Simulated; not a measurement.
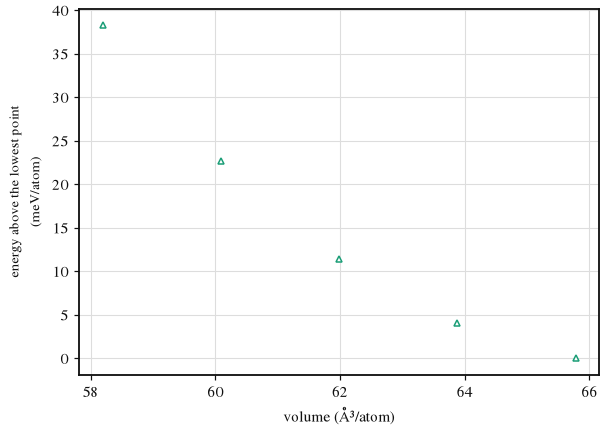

The picture above shows the energy above the lowest point against volume for Ba, space group Im-3m (No. 229) (one of a set of cubic test structures, which need not be the stable phase).

Computed with a development build: equation of state of a cubic crystal from periodic Kohn-Sham density functional theory without spin; pressure corrected for the finite basis. Level: HSE06.

structure type bcc; atoms in cell 1; space group number 229; lattice centring body-centred primitive; k mesh 6×6×6; occupation method Fermi–Dirac; occupation width 0.1 eV; wave cutoff 300 eV; datasets hand-made PAW; density tolerance 1e-10 eV; bands 9; density cutoff ratio 4; search for lower states default; exchange singularity regularized.

From this curve and the settings, what does the calculation give for the pressure at the same points?

The pressure falls from 1.506 GPa at volume 58.19 Å³/atom to 0.200 GPa at 65.78 Å³/atom.

```tsv
volume (Å³/atom)	pressure (GPa)
58.19	1.506
60.09	1.125
61.99	0.780
63.89	0.480
65.78	0.200
```

Note: modest k-mesh, values are not fully converged in k; the volumes run don't bracket the minimum of the energy, so any equilibrium value is extrapolated.
